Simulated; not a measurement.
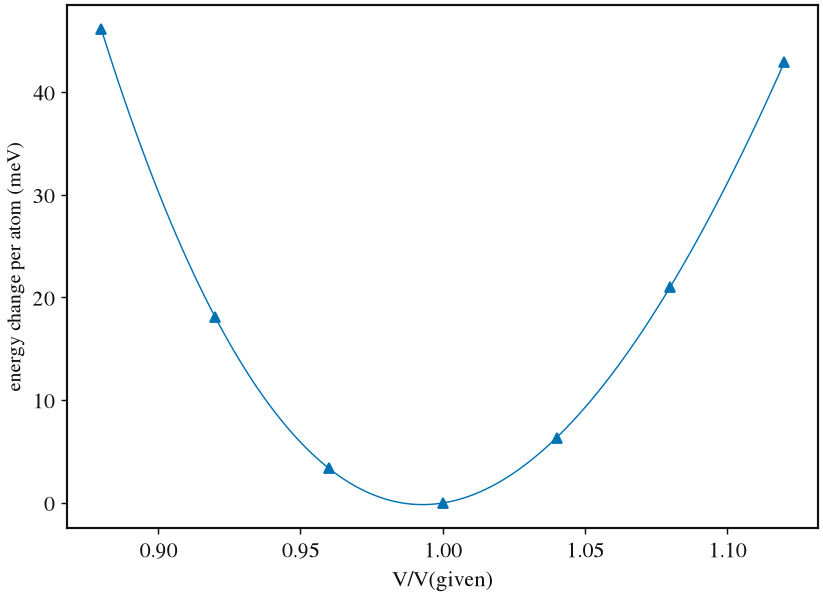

The plot gives the computed energy change per atom against V/V(given).

Method: plane-wave DFT, scalar-relativistic PAW made under PBE with cores redone for the functional, no dispersion; the given relaxed cell is scaled uniformly, energy at zero smearing counts from the unscaled cell, pressure at the given Fermi-Dirac smearing is positive in compression. Level: BLYP, no spin polarisation.

### For which of these solids was it computed?
A. Mn, Fd-3m (No. 227), 15.8 Å³/atom
B. Cr, Im-3m (No. 229), 11.9 Å³/atom
C. La, Fm-3m (No. 225), 40.0 Å³/atom

C, La: energy change per atom from 0.00 meV to 46.16 meV, V0 39.75 Å³/atom, B0 24.8 GPa. The others give: Cr, energy change per atom from 0 meV to 157 meV, V0 11.93 Å³/atom, B0 235 GPa; Mn, energy change per atom from 0 meV to 114 meV, V0 15.76 Å³/atom, B0 132 GPa.

For Cr, limits of the calculation: held non-magnetic: a magnetic state may lie lower.

For Mn, limits of the calculation: held non-magnetic: a magnetic state may lie lower.

Timing: 21 timed runs behind this (BLYP equation of state) took 1.4 to 2.6 s of wall time each (median 1.9 s), on 2 to 4 threads (processor not recorded). The program was a development build.
